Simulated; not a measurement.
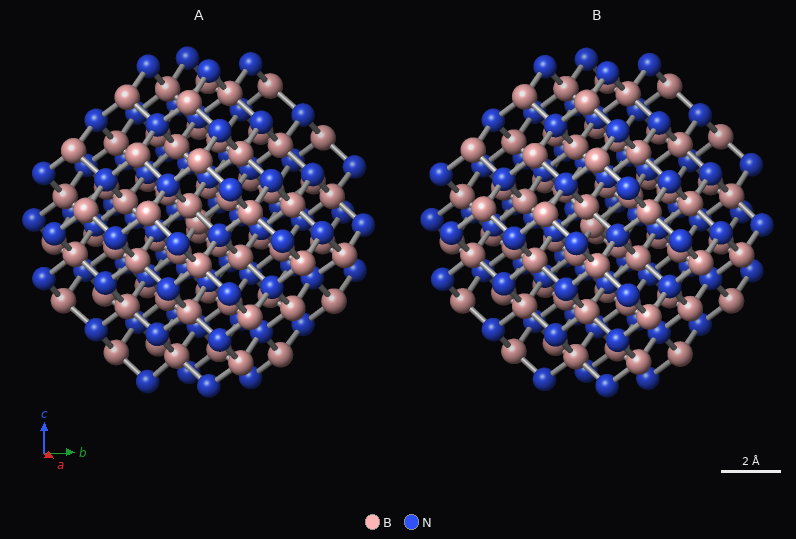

Two geometries of a defect cell of composition B33N31, drawn at one scale. One is the start of a relaxation, the other its converged end. The picture is a ball-and-stick view of the atoms within 5.8 Å of the atom that moves most (axes of the cell of the calculation, reduced to other axes (origin shifted)), seen slightly off an axis. Lengths and directions refer to the drawn axes.

Method: DFT, PBEsol, PAW, plane waves. Settings: plane-wave cutoff 420 eV; k-point mesh 1 × 1 × 1; mesh shifted by (0.25, 0.25, 0.25); no spin polarisation; atoms relaxed in a fixed cell; force threshold 0.03 eV/Å; at most 80 steps.

**Which geometry has the lower energy?**

Structure B is the relaxed one. Over 10 accepted moves (11 points after the start) the energy falls by 2.716 eV per cell of the calculation. The largest force component goes from 3.3 to 0.017 eV/Å. The line search rejected the trial step at point 2 of the run, counted from 0. The largest move is that of a B atom, 0.22 Å along [−3 −2 −3]. Largest moves by element: B 0.22 Å, N 0.09 Å. The cell doesn't change. Among the contacts that change: B–B 1.548 → 1.937 Å, B–N 1.503 → 1.607 Å, B–N 1.611 → 1.515 Å, B–N 1.626 → 1.550 Å. Among the angles between lasting bonds that change: B–B–N 108.7° → 95.7°, B–B–N 108.1° → 95.9°, B–B–B 109.1° → 99.0°. The run took 6 s on 1 × NVIDIA GB200 with 8 threads of Arm Neoverse-V2, peak memory 1.6 GiB.

Limits of the set-up: the periodic images lie only 7.2 Å apart, so the values are limited by the cell's size.
